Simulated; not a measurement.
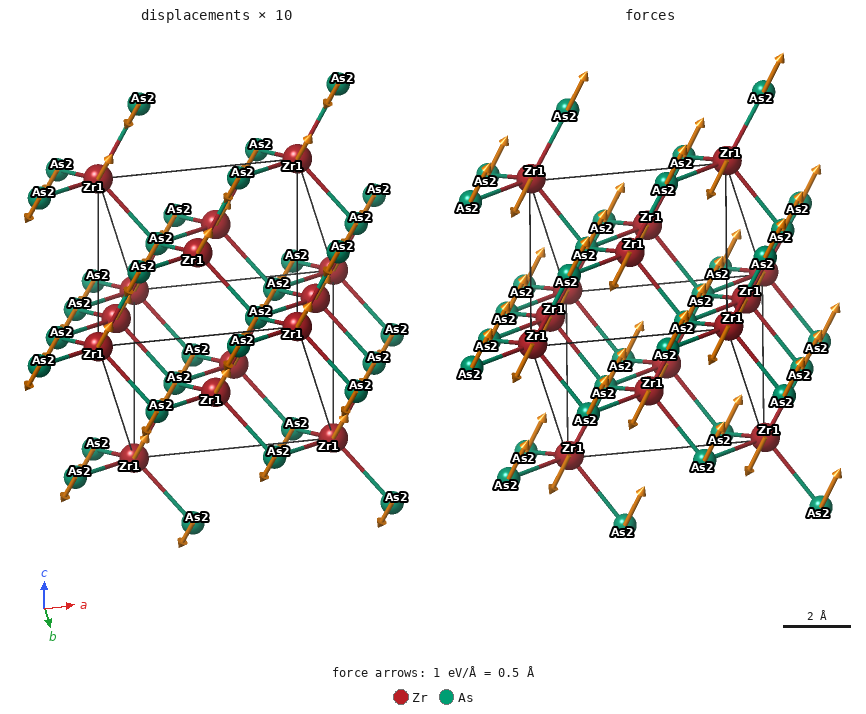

Left: crystalline ZrAs (built on the zincblende type), with orange arrows for the displacements applied to it (without the part that the change of the cell carries along). Right: the displaced structure with the computed forces. Besides, the cell is strained by +0.7 % along [0 3 1], −0.4 % roughly along [2 1 −3], −2.3 % roughly along [3 0 2] (volume −2.0 %). A ball-and-stick model of the conventional cell (4 times the calculation's cell), seen from a free direction. Lengths and directions refer to the drawn axes.

All numbers below come from an electronic-structure code, DFT PBE, scalar-relativistic, plane waves, PAW. Settings: plane-wave cutoff 420 eV; k-point mesh 10 × 10 × 10; occupations gaussian; smearing width 0.05 eV; no spin polarisation.

Question: How do the forces relate to the distortion?

Answer: Atoms are displaced by 0.10 Å relative to the cell: As2 0.10 Å along [−2 3 −1], Zr1 0.10 Å along [2 −3 1]. No relaxation follows. Energy change: +155 meV per atom. The pressure goes from 0.0 to 3.9 GPa. The principal stresses (compression positive) are 16.7 GPa roughly along [1 −1 1], −0.8 GPa roughly along [2 3 0], −4.3 GPa along [2 −1 −3]. The largest forces, 2.9 eV/Å, act on Zr1 and As2; on As2 it points along [2 −3 2]. The forces point straight back along the displacements (cosine −0.99). Among the bonded contacts that change: As–Zr 2.623 → 2.386 to 2.752 Å. The space group (tolerance 0.01 Å) goes from F-43m (No. 216) to P1 (No. 1).

Of two timed runs behind this (PBE single point; inputs of 2 atoms), the shorter took 1.8 s of wall time and the longer 17 s, on 2 threads of Arm Neoverse V2. Launch command: `dft run input.yaml --threads 2 --pin off --max-ram 2662MiB --backend cpu --events-out ev --progress --plain --runs-dir out`. The hosts were shared with other jobs. The program was a development build.
